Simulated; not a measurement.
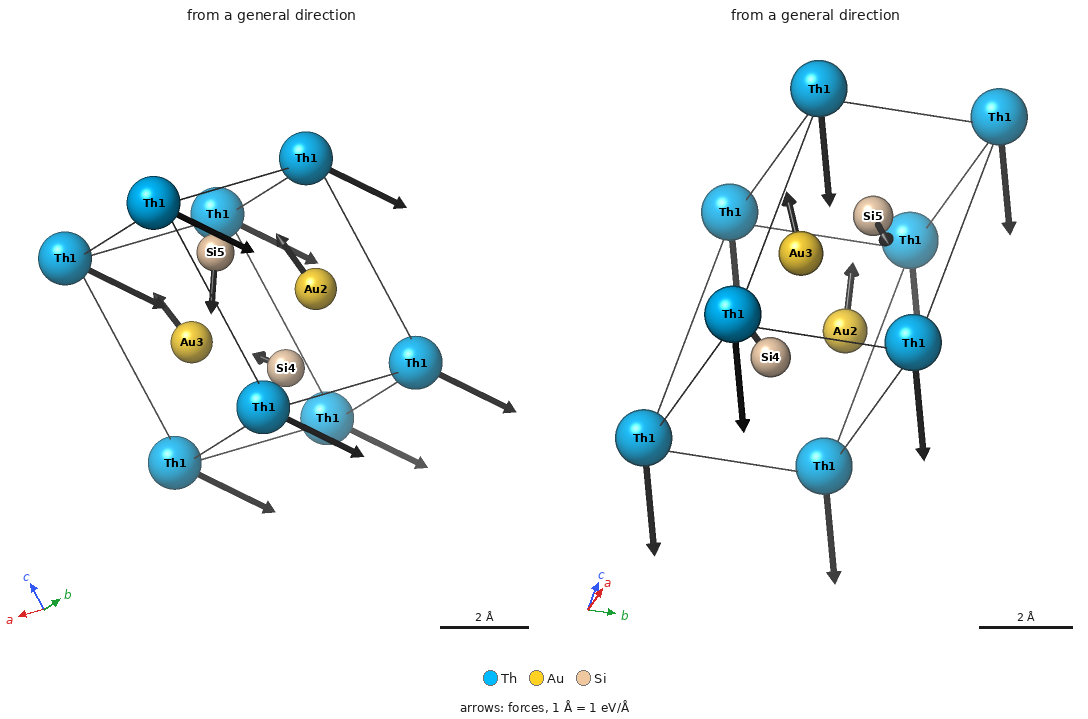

A spheres-only rendering, viewed from two general directions. The outline marks the cell (the run's own, in a reduced setting). The arrows are the computed forces on the atoms.

System: ThSi2Au2. The calculation used DFT PBE, scalar-relativistic, plane waves, PAW, with a 420 eV plane-wave basis, k-points about 0.20 Å⁻¹ apart, Gaussian smearing of 0.05 eV, no spin polarisation.

### Judging by the arrows, is the geometry relaxed?

No. The atoms still feel forces of up to about 2 eV/Å, far above a usual threshold of 0.01 to 0.03 eV/Å.

### Name the atom under the greatest force.

Th1, about 2 eV/Å.

### How big are the forces on each element on average?

Mean magnitudes: about Th 2 eV/Å, Si 0.81 eV/Å, Au 1.1 eV/Å.

The structure comes from a structure type known for this compound. The cell was then strained or its atoms displaced on purpose. It was run through an electronic-structure code as a DFT input.

Run time: a run of the PBE single point behind this (5 atoms in its input) took 35 s of wall time on 4 threads of Arm Neoverse V2, with a peak memory of 1.3 GiB. The host was shared with other jobs. The program was a development build.
